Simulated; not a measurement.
# Transmission past a defect: Al wire along [100], 5 atoms a period, Mn in place of one Al, part 3 of 5

What does the defect do to the conductance?

DFT PBE, plane waves, PAW; relaxation of a wire's period (the session's first sound run).

So far, conductance of the lead as this run defines it (G₀): step 3 (the wire at its relaxed period) 4.00.

## 4. Relaxing the junction

This step: DFT PBE, plane waves, PAW; relaxation of a junction in a wire, ends held.

System of this step: Al wire along [100], 5 atoms a period, Mn in place of one Al. The cell holds 35 atoms: 34 Al and 1 Mn. Cell: a = 10.840 Å, b = 10.840 Å, c = 26.248 Å, α = 90.0°, β = 90.0°, γ = 90.0°. Regions: held atoms, 20 atoms (20 Al); free atoms, 15 atoms (14 Al and 1 Mn). Vacuum lies along a and b. The structure's axis is c.

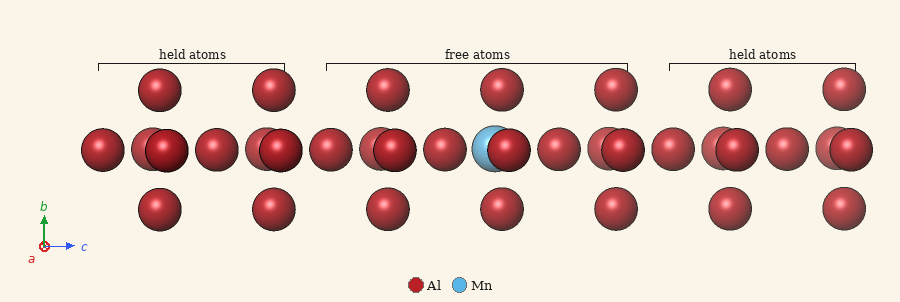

The cell of this step (aluminium red, manganese blue).

15 atoms at the defect are free to relax, while 20 stay where the perfect wire has them, so that the ends still repeat as a lead. The cutoff is set under the files' recommended one to save time.

Input file input.yaml:

```yaml
crystal:
  lattice:
    - [10.84, 0.0, 0.0]
    - [0.0, 10.84, 0.0]
    - [0.0, 0.0, 26.2477840227]
  atoms:
    - { symbol: Al, position: [0.5, 0.5, 0.0] }
    - { symbol: Al, position: [0.320362543, 0.5, 0.071428571] }
    - { symbol: Al, position: [0.5, 0.320362543, 0.071428571] }
    - { symbol: Al, position: [0.5, 0.679637457, 0.071428571] }
    - { symbol: Al, position: [0.679637457, 0.5, 0.071428571] }
    - { symbol: Al, position: [0.5, 0.5, 0.142857143] }
    - { symbol: Al, position: [0.320362543, 0.5, 0.214285714] }
    - { symbol: Al, position: [0.5, 0.320362543, 0.214285714] }
    - { symbol: Al, position: [0.5, 0.679637457, 0.214285714] }
    - { symbol: Al, position: [0.679637457, 0.5, 0.214285714] }
    - { symbol: Al, position: [0.5, 0.5, 0.285714286] }
    - { symbol: Al, position: [0.320362543, 0.5, 0.357142857] }
    - { symbol: Al, position: [0.5, 0.320362543, 0.357142857] }
    - { symbol: Al, position: [0.5, 0.679637457, 0.357142857] }
    - { symbol: Al, position: [0.679637457, 0.5, 0.357142857] }
    - { symbol: Al, position: [0.5, 0.5, 0.428571429] }
    - { symbol: Al, position: [0.320362543, 0.5, 0.5] }
    - { symbol: Al, position: [0.5, 0.320362543, 0.5] }
    - { symbol: Al, position: [0.5, 0.679637457, 0.5] }
    - { symbol: Mn, position: [0.679637457, 0.5, 0.5], spin: 4.0 }
    - { symbol: Al, position: [0.5, 0.5, 0.571428571] }
    - { symbol: Al, position: [0.320362543, 0.5, 0.642857143] }
    - { symbol: Al, position: [0.5, 0.320362543, 0.642857143] }
    - { symbol: Al, position: [0.5, 0.679637457, 0.642857143] }
    - { symbol: Al, position: [0.679637457, 0.5, 0.642857143] }
    - { symbol: Al, position: [0.5, 0.5, 0.714285714] }
    - { symbol: Al, position: [0.320362543, 0.5, 0.785714286] }
    - { symbol: Al, position: [0.5, 0.320362543, 0.785714286] }
    - { symbol: Al, position: [0.5, 0.679637457, 0.785714286] }
    - { symbol: Al, position: [0.679637457, 0.5, 0.785714286] }
    - { symbol: Al, position: [0.5, 0.5, 0.857142857] }
    - { symbol: Al, position: [0.320362543, 0.5, 0.928571429] }
    - { symbol: Al, position: [0.5, 0.320362543, 0.928571429] }
    - { symbol: Al, position: [0.5, 0.679637457, 0.928571429] }
    - { symbol: Al, position: [0.679637457, 0.5, 0.928571429] }
magnetization:
  spin_polarized: true
kpoints:
  mp_grid: { grid: [1, 1, 1] }
scf:
  occupations: { method: fermi_dirac, width: 0.1 }
hamiltonian:
  xc: pbe
relax:
  constraints:
    - { sites: [0, 1, 2, 3, 4, 5, 6, 7, 8, 9, 25, 26, 27, 28, 29, 30, 31, 32, 33, 34] }
  f_tol: 0.06
  max_steps: 35
basis:
  ecutwfc: "350 eV"
```

On the command line:

```bash
> dft run input.yaml --threads 4 --pin off --max-ram 16384MiB --backend cpu --events-out ev --progress --plain --runs-dir out
```

Numbers of over 12 decimals in the logs are rounded to 6 here.

The program printed:

```text
[...]
Warning: crystal.symmetry: narrowed to the stabiliser of the relax constraints — unitary ops 4 → 2; lowered at sites 10, 25 (the operations that carried what is held of a site onto what its image site leaves free; the constrained walk keeps no symmetry that its constraints do not admit)
[...]
Crystal: 35 atoms, lattice volume = 3084.262 Å³
Basis set: ecut = 350 eV, 45885 PW (Γ), exchange–correlation on 144×144×324 points (8 copies of the dense FFT grid, shifted against one another)
Bands: 96, of which v1, the nominal top of the filled ones, is band 59 counted from 1 (58 counted from 0)
Symmetry: 2 space group operations
k-points: 1
[...]
Starting moments: Σ|m| = 4 μB on 1 of 35 sites
[...]
SCF iter   1: F=—  HF=-22147.857857 eV  |F-HF|=—  |Δ(HF+E_count)|=         —  Δρ=8.91e-3 (↑8.91e-3 ↓8.73e-3)  dr2=5.61e1  dr2_m=1.07e-1  M=3.436 μB ∫|m|=4.966 μB  β_m=0.30  ethr=3.10e-3  ⟨swp⟩=9.0  Hψ=1170  notcnv=0
[...]
spin=Collinear: LDOS preconditioning applied to the charge; magnetization (m = ρ↑ − ρ↓) channel mixes plain (no charge-response kernel on spin).
SCF iter   2: F=—  HF=-22140.593267 eV  |F-HF|=—  |Δ(HF+E_count)|=    7.26e0  Δρ=5.56e-3 (↑5.11e-3 ↓5.56e-3)  dr2=2.05e1  dr2_m=4.46e-2  M=3.409 μB ∫|m|=5.257 μB  β_m=0.49  ethr=3.10e-3  ⟨swp⟩=3.0  Hψ=441  notcnv=0  defer=10
[...]
SCF iter  10: F=-22136.865889 eV  HF=-22136.865894 eV  |F-HF|=5.02e-6  |Δ(HF+E_count)|=   7.81e-5  Δρ=1.07e-5 (↑7.44e-6 ↓1.07e-5)  dr2=1.55e-5  dr2_m=1.76e-6  M=3.722 μB ∫|m|=5.910 μB  ethr=4.60e-8  ⟨swp⟩=2.0  Hψ=632  notcnv=0
SCF 1 converged in 10 iterations: F = -22136.865889 eV  dr2 = 1.55e-5
[...]
relax step   1: F+E_penalty+E_count = -22136.86588853 eV  Δ(F+E_penalty+E_count) = +0.000e0 eV  max|allowed force component| = 4.941e-1 eV/Å  Δτ_max = 0.0000 Å  (10 SCF iters, dr2 threshold 9.00e-5 eV, accepted)
[...]
Starting moments: Σ|m| = 4 μB on 1 of 35 sites; this step starts from the density that it was given
[...]
SCF iter   7: F=-22137.018344 eV  HF=-22137.018345 eV  |F-HF|=1.19e-6  |Δ(HF+E_count)|=   3.50e-6  Δρ=3.73e-6 (↑2.65e-6 ↓3.73e-6)  dr2=2.02e-6  dr2_m=1.12e-7  M=3.475 μB ∫|m|=5.666 μB  ethr=4.71e-9  ⟨swp⟩=2.0  Hψ=613  notcnv=0
SCF 2 converged in 7 iterations: F = -22137.018344 eV  dr2 = 2.02e-6
relax step   2: F+E_penalty+E_count = -22137.01834374 eV  Δ(F+E_penalty+E_count) = -1.525e-1 eV  max|allowed force component| = 2.296e-1 eV/Å  Δτ_max = 0.1933 Å  (7 SCF iters, dr2 threshold 1.53e-5 eV, accepted)
SCF iter   1: F=—  HF=-22137.037044 eV  |F-HF|=—  |Δ(HF+E_count)|=         —  Δρ=1.36e-3 (↑9.26e-4 ↓1.36e-3)  dr2=1.63e-1  dr2_m=2.42e-2  M=3.419 μB ∫|m|=5.557 μB  β_m=0.65  ethr=1.65e-3  ⟨swp⟩=3.5  Hψ=507  notcnv=0
[...]
SCF iter  11: F=-22137.055974 eV  HF=-22137.055974 eV  |F-HF|=3.80e-8  |Δ(HF+E_count)|=  9.17e-10  Δρ=7.59e-7 (↑3.03e-7 ↓7.59e-7)  dr2=5.04e-8  dr2_m=4.62e-9  M=3.415 μB ∫|m|=5.517 μB  ethr=5.90e-11  ⟨swp⟩=2.0  Hψ=621  notcnv=0
SCF 3 converged in 11 iterations: F = -22137.055974 eV  dr2 = 5.04e-8
relax step   3: F+E_penalty+E_count = -22137.05597443 eV  Δ(F+E_penalty+E_count) = -3.763e-2 eV  max|allowed force component| = 1.312e-1 eV/Å  Δτ_max = 0.1946 Å  (11 SCF iters, accepted)
[... from here on, the SCF cycles and remarks between the steps are left out ...]
relax step   4: F+E_penalty+E_count = -22137.06466434 eV  Δ(F+E_penalty+E_count) = -8.690e-3 eV  max|allowed force component| = 8.795e-2 eV/Å  Δτ_max = 0.0690 Å  (7 SCF iters, dr2 threshold 3.72e-6 eV, accepted)
relax step   5: F+E_penalty+E_count = -22137.10599578 eV  Δ(F+E_penalty+E_count) = -4.133e-2 eV  max|allowed force component| = 1.507e-1 eV/Å  Δτ_max = 0.2000 Å  (10 SCF iters, accepted)
relax step   6: F+E_penalty+E_count = -22137.20176447 eV  Δ(F+E_penalty+E_count) = -9.577e-2 eV  max|allowed force component| = 3.223e-1 eV/Å  Δτ_max = 0.1941 Å  (7 SCF iters, dr2 threshold 1.02e-5 eV, accepted)
relax step   7: F+E_penalty+E_count = -22137.39397149 eV  Δ(F+E_penalty+E_count) = -1.922e-1 eV  max|allowed force component| = 4.662e-1 eV/Å  Δτ_max = 0.1948 Å  (6 SCF iters, dr2 threshold 1.00e-4 eV, accepted)
relax step   8: F+E_penalty+E_count = -22137.65969798 eV  Δ(F+E_penalty+E_count) = -2.657e-1 eV  max|allowed force component| = 5.310e-1 eV/Å  Δτ_max = 0.1947 Å  (6 SCF iters, dr2 threshold 1.00e-4 eV, accepted)
relax step   9: F+E_penalty+E_count = -22137.93687251 eV  Δ(F+E_penalty+E_count) = -2.772e-1 eV  max|allowed force component| = 4.815e-1 eV/Å  Δτ_max = 0.1947 Å  (6 SCF iters, dr2 threshold 1.00e-4 eV, accepted)
relax step  10: F+E_penalty+E_count = -22138.20159884 eV  Δ(F+E_penalty+E_count) = -2.647e-1 eV  max|allowed force component| = 3.619e-1 eV/Å  Δτ_max = 0.1948 Å  (6 SCF iters, dr2 threshold 1.00e-4 eV, accepted)
relax step  11: F+E_penalty+E_count = -22138.43695067 eV  Δ(F+E_penalty+E_count) = -2.354e-1 eV  max|allowed force component| = 2.652e-1 eV/Å  Δτ_max = 0.1950 Å  (7 SCF iters, dr2 threshold 7.40e-5 eV, accepted)
relax step  12: F+E_penalty+E_count = -22138.68062583 eV  Δ(F+E_penalty+E_count) = -2.437e-1 eV  max|allowed force component| = 2.258e-1 eV/Å  Δτ_max = 0.1950 Å  (7 SCF iters, dr2 threshold 3.77e-5 eV, accepted)
relax step  13: F+E_penalty+E_count = -22138.95872532 eV  Δ(F+E_penalty+E_count) = -2.781e-1 eV  max|allowed force component| = 2.195e-1 eV/Å  Δτ_max = 0.1957 Å  (6 SCF iters, dr2 threshold 2.74e-5 eV, accepted)
relax step  14: F+E_penalty+E_count = -22139.29047912 eV  Δ(F+E_penalty+E_count) = -3.318e-1 eV  max|allowed force component| = 2.671e-1 eV/Å  Δτ_max = 0.1971 Å  (7 SCF iters, dr2 threshold 3.49e-5 eV, accepted)
relax step  15: F+E_penalty+E_count = -22139.64473970 eV  Δ(F+E_penalty+E_count) = -3.543e-1 eV  max|allowed force component| = 2.558e-1 eV/Å  Δτ_max = 0.1950 Å  (6 SCF iters, dr2 threshold 6.74e-5 eV, accepted)
relax step  16: F+E_penalty+E_count = -22139.91606287 eV  Δ(F+E_penalty+E_count) = -2.713e-1 eV  max|allowed force component| = 2.381e-1 eV/Å  Δτ_max = 0.1950 Å  (8 SCF iters, dr2 threshold 6.00e-5 eV, accepted)
relax step  17: F+E_penalty+E_count = -22140.08031207 eV  Δ(F+E_penalty+E_count) = -1.642e-1 eV  max|allowed force component| = 1.699e-1 eV/Å  Δτ_max = 0.1907 Å  (6 SCF iters, dr2 threshold 4.91e-5 eV, accepted)
relax step  18: F+E_penalty+E_count = -22140.18667403 eV  Δ(F+E_penalty+E_count) = -1.064e-1 eV  max|allowed force component| = 3.456e-1 eV/Å  Δτ_max = 0.1918 Å  (7 SCF iters, dr2 threshold 1.47e-5 eV, accepted)
relax step  19: F+E_penalty+E_count = -22140.35067253 eV  Δ(F+E_penalty+E_count) = -1.640e-1 eV  max|allowed force component| = 2.142e-1 eV/Å  Δτ_max = 0.1943 Å  (7 SCF iters, dr2 threshold 6.08e-5 eV, accepted)
relax step  20: F+E_penalty+E_count = -22140.50127526 eV  Δ(F+E_penalty+E_count) = -1.506e-1 eV  max|allowed force component| = 1.427e-1 eV/Å  Δτ_max = 0.1950 Å  (8 SCF iters, dr2 threshold 1.76e-5 eV, accepted)
relax step  21: F+E_penalty+E_count = -22140.61372099 eV  Δ(F+E_penalty+E_count) = -1.124e-1 eV  max|allowed force component| = 1.044e-1 eV/Å  Δτ_max = 0.1909 Å  (7 SCF iters, dr2 threshold 7.82e-6 eV, accepted)
relax step  22: F+E_penalty+E_count = -22140.69347685 eV  Δ(F+E_penalty+E_count) = -7.976e-2 eV  max|allowed force component| = 6.062e-2 eV/Å  Δτ_max = 0.1953 Å  (8 SCF iters, dr2 threshold 4.84e-6 eV, accepted)
relax step  23: F+E_penalty+E_count = -22140.71827608 eV  Δ(F+E_penalty+E_count) = -2.480e-2 eV  max|allowed force component| = 9.563e-2 eV/Å  Δτ_max = 0.1940 Å  (13 SCF iters, accepted)
relax step  24: F+E_penalty+E_count = -22140.73476507 eV  Δ(F+E_penalty+E_count) = -1.649e-2 eV  max|allowed force component| = 9.329e-2 eV/Å  Δτ_max = 0.1626 Å  (12 SCF iters, accepted)
relax step  25: F+E_penalty+E_count = -22140.75782203 eV  Δ(F+E_penalty+E_count) = -2.306e-2 eV  max|allowed force component| = 1.216e-1 eV/Å  Δτ_max = 0.1919 Å  (7 SCF iters, dr2 threshold 8.28e-6 eV, accepted)
relax step  26: F+E_penalty+E_count = -22140.78579155 eV  Δ(F+E_penalty+E_count) = -2.797e-2 eV  max|allowed force component| = 5.763e-2 eV/Å  Δτ_max = 0.1949 Å  (7 SCF iters, dr2 threshold 1.41e-5 eV, accepted)
relax step  27: F+E_penalty+E_count = -22140.78579497 eV  Δ(F+E_penalty+E_count) = -3.418e-6 eV  max|allowed force component| = 5.760e-2 eV/Å  Δτ_max = 0.0000 Å  (5 SCF iters, accepted)
relax step  28: F+E_penalty+E_count = -22140.81577917 eV  Δ(F+E_penalty+E_count) = -2.998e-2 eV  max|allowed force component| = 4.529e-2 eV/Å  Δτ_max = 0.1969 Å  (9 SCF iters, accepted)
relax step  29: F+E_penalty+E_count = -22140.84653932 eV  Δ(F+E_penalty+E_count) = -3.076e-2 eV  max|allowed force component| = 5.602e-2 eV/Å  Δτ_max = 0.1923 Å  (10 SCF iters, accepted)
SCF iter   1: F=—  HF=-22140.891483 eV  |F-HF|=—  |Δ(HF+E_count)|=         —  Δρ=9.37e-4 (↑9.09e-4 ↓9.37e-4)  dr2=1.41e-1  dr2_m=1.25e-2  M=2.117 μB ∫|m|=3.933 μB  β_m=0.65  ethr=1.24e-3  ⟨swp⟩=4.0  Hψ=514  notcnv=0  defer=2
[...]
SCF iter   9: F=-22140.880835 eV  HF=-22140.880835 eV  |F-HF|=1.74e-8  |Δ(HF+E_count)|=   1.44e-7  Δρ=8.01e-7 (↑8.01e-7 ↓7.94e-7)  dr2=4.01e-8  dr2_m=1.33e-8  M=2.108 μB ∫|m|=3.933 μB  ethr=8.47e-11  ⟨swp⟩=3.0  Hψ=642  notcnv=0
SCF 30 converged in 9 iterations: F = -22140.880835 eV  dr2 = 4.01e-8
relax step  30: F+E_penalty+E_count = -22140.88083480 eV  Δ(F+E_penalty+E_count) = -3.430e-2 eV  max|allowed force component| = 3.845e-2 eV/Å  Δτ_max = 0.1978 Å  (9 SCF iters, accepted)
SCF converged after 9 iterations
Magnetization: 2.1081 μB (59.5541 up, 57.4459 down)
Absolute magnetization: 3.9497 μB (∫|ρ↑−ρ↓|, with the PAW one-centre terms)
[...]
Per-site moments (μB) at R_I (Å): [(-0.000873716, 1.115040), (2.9319173283151552e-5, 1.115040), (-0.00465962, 1.115040), (-0.00465962, 1.115040), (0.00383057, 1.115040), (-0.00543779, 1.115040), (-5.391999131320277e-5, 1.064954), (-0.00488497, 1.115040), (-0.00488497, 1.115040), (0.00257339, 1.062574), (-0.00489968, 1.044931), (-0.00264466, 1.044931), (-0.015705, 1.069767), (-0.015705, 1.069767), (-0.00773445, 1.0625 [...]
Free energy (F): -22140.880835 eV
[...]
Internal energy: -22140.322793 eV  (E = F + TS)
E sigma→0 (E₀):  -22140.601814 eV
Entropy (-TS):   -0.558042 eV (-15.944 meV/atom)
Fermi energy:    -1.868456 eV
[...]
--- Forces (eV/Å), atoms counted from 1 ---
  atom   1  Al    -0.16520335     0.00000000     0.02060272
  atom   2  Al     0.18085547     0.00000000    -0.00795130
  atom   3  Al     0.00626996     0.12023939     0.00094990
  atom   4  Al     0.00626996    -0.12023939     0.00094990
  atom   5  Al    -0.11751804     0.00000000    -0.00866981
  atom   6  Al    -0.00330521     0.00000000     0.23600530
  atom   7  Al     0.44617125     0.00000000    -0.09036086
  atom   8  Al    -0.02171902     0.27688199     0.47480133
  atom   9  Al    -0.02171902    -0.27688199     0.47480133
  atom  10  Al    -0.21796021     0.00000000    -0.15829811
  atom  11  Al    -0.03539443     0.00000000    -0.03352029
  atom  12  Al    -0.02749561     0.00000000    -0.00035667
  atom  13  Al    -0.03272441     0.00016199    -0.00802663
  atom  14  Al    -0.03272441    -0.00016199    -0.00802663
  atom  15  Al    -0.03244320     0.00000000    -0.03348521
  atom  16  Al    -0.01645087     0.00000000    -0.02590106
  atom  17  Al    -0.00986353     0.00000000    -0.01002604
  atom  18  Al    -0.01812992    -0.00501044    -0.01089490
  atom  19  Al    -0.01812992     0.00501044    -0.01089490
  atom  20  Mn    -0.02933734     0.00000000    -0.01688545
  atom  21  Al    -0.00388942     0.00000000     0.03845141
  atom  22  Al    -0.00314907     0.00000000     0.00264679
  atom  23  Al    -0.00623783    -0.00903545     0.00331730
  atom  24  Al    -0.00623783     0.00903545     0.00331730
  atom  25  Al     0.00618753     0.00000000     0.00621986
  atom  26  Al     0.65117495     0.00000000    -1.25855198
  atom  27  Al     0.12149655     0.00000000     0.52936851
  atom  28  Al     0.08514374     0.08024870     0.00711987
  atom  29  Al     0.08514374    -0.08024870     0.00711987
  atom  30  Al    -0.42086530     0.00000000    -0.14830614
  atom  31  Al    -0.29304633     0.00000000    -0.01443300
  atom  32  Al     0.24123682     0.00000000     0.03241601
  atom  33  Al    -0.04954360     0.13825362     0.02854739
  atom  34  Al    -0.04954360    -0.13825362     0.02854739
  atom  35  Al    -0.19732344     0.00000000    -0.05060392
  max |Σ_I F_I| component: 1.07e-5 eV/Å
--- Relaxed structure (30 steps of the walk, 30 accepted, 0 SCFs on fresh bases) ---
  F+E_penalty+E_count = -22140.88083480 eV   max|allowed force component| = 3.845e-2 eV/Å
  atoms:
    - { symbol: Al, position: [0.5, 0.5, 0.0] }
    - { symbol: Al, position: [0.320362543, 0.5, 0.071428571] }
    - { symbol: Al, position: [0.5, 0.320362543, 0.071428571] }
    - { symbol: Al, position: [0.5, 0.679637457, 0.071428571] }
    - { symbol: Al, position: [0.679637457, 0.5, 0.071428571] }
    - { symbol: Al, position: [0.5, 0.5, 0.142857143] }
    - { symbol: Al, position: [0.320362543, 0.5, 0.214286] }
    - { symbol: Al, position: [0.5, 0.320362543, 0.214286] }
    - { symbol: Al, position: [0.5, 0.679637457, 0.214286] }
    - { symbol: Al, position: [0.679637457, 0.5, 0.214286] }
    - { symbol: Al, position: [0.341316, 0.5, 0.312263] }
    - { symbol: Al, position: [0.285204, 0.5, 0.405950] }
    - { symbol: Al, position: [0.518570, 0.377023, 0.390429] }
    - { symbol: Al, position: [0.518570, 0.622977, 0.390429] }
    - { symbol: Al, position: [0.580856, 0.5, 0.303544] }
    - { symbol: Al, position: [0.592577, 0.5, 0.481095] }
    - { symbol: Al, position: [0.214109, 0.5, 0.500086] }
    - { symbol: Al, position: [0.403998, 0.351123, 0.476504] }
    - { symbol: Al, position: [0.403998, 0.648877, 0.476504] }
    - { symbol: Mn, position: [0.433808, 0.5, 0.550341] }
    - { symbol: Al, position: [0.219131, 0.5, 0.595263] }
    - { symbol: Al, position: [0.260989, 0.5, 0.689460] }
    - { symbol: Al, position: [0.401968, 0.350888, 0.627387] }
    - { symbol: Al, position: [0.401968, 0.649112, 0.627387] }
    - { symbol: Al, position: [0.587657, 0.5, 0.617937] }
    - { symbol: Al, position: [0.5, 0.5, 0.714286] }
    - { symbol: Al, position: [0.320362543, 0.5, 0.785714] }
    - { symbol: Al, position: [0.5, 0.320362543, 0.785714] }
    - { symbol: Al, position: [0.5, 0.679637457, 0.785714] }
    - { symbol: Al, position: [0.679637457, 0.5, 0.785714] }
    - { symbol: Al, position: [0.5, 0.5, 0.857143] }
    - { symbol: Al, position: [0.320362543, 0.5, 0.928571] }
    - { symbol: Al, position: [0.5, 0.320362543, 0.928571] }
    - { symbol: Al, position: [0.5, 0.679637457, 0.928571] }
    - { symbol: Al, position: [0.679637457, 0.5, 0.928571] }
```

Wall time 6 min (4 threads of Arm Neoverse V1, shared host); peak memory 2.1 GiB.

(Continued in part 4 of 5.)

[Logs are printed without paths, hosts, clocks, repeated set-up lines and the standing remarks that a program may print on its own settings, such as how far it seeks lower states.]

[Hosts, paths, dates, database ids (printed as entryN), source tags and the programs' standing remarks are cut or masked in the printed files.]
